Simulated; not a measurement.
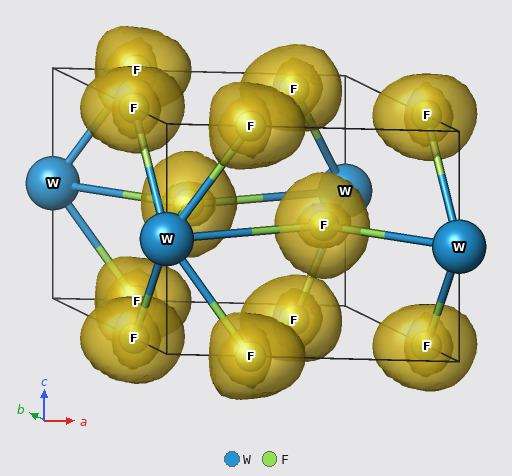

Figure. WF5. Isosurface of the electron localisation function at 0.75 (yellow), seen slightly off an axis. Only the valence region is drawn (cores and ρ < 0.01 e/Å³ removed). Sticks mark near contacts.

Space group P-62m; a structure generated by program, which may or may not match a known phase; computed without spin polarisation.

Level of theory: DFT PBE, scalar-relativistic, plane waves, PAW.

In a PAW calculation such maps are meaningful between the atoms, not at the nuclei.

**What do the ELF domains correspond to?**

At this value the surface marks out five regions wrapped around F (the valence shell of each), counted in one cell of 6 atoms. Any copies at cell faces, edges or corners count once.

Values along some short contacts:
W–F (2.12 Å): the ELF peaks at about 0.80 in the valence shell of F, 0.6 Å from its nucleus, and drops to about 0.20 between the two atoms (no localised pair shows between them).

**Does the calculation make it a metal, or give it a gap?**

It has no gap at the Fermi level in this calculation; for some compounds with open d or f shells that is a failure of the functional, or of the magnetic order tried, and not a property.

Time and hardware: the PBE cell relaxation behind this (6 atoms in its input) took 37 s (wall time) on one thread of Intel Xeon 6975P-C (Granite Rapids), with a peak memory of 0.55 GiB. Command: `dft run input.yaml --threads 1 --pin off --max-ram 2560MiB --backend cpu --events-out ev --progress --plain --runs-dir out`. The host was shared with other jobs. The program was a development build.
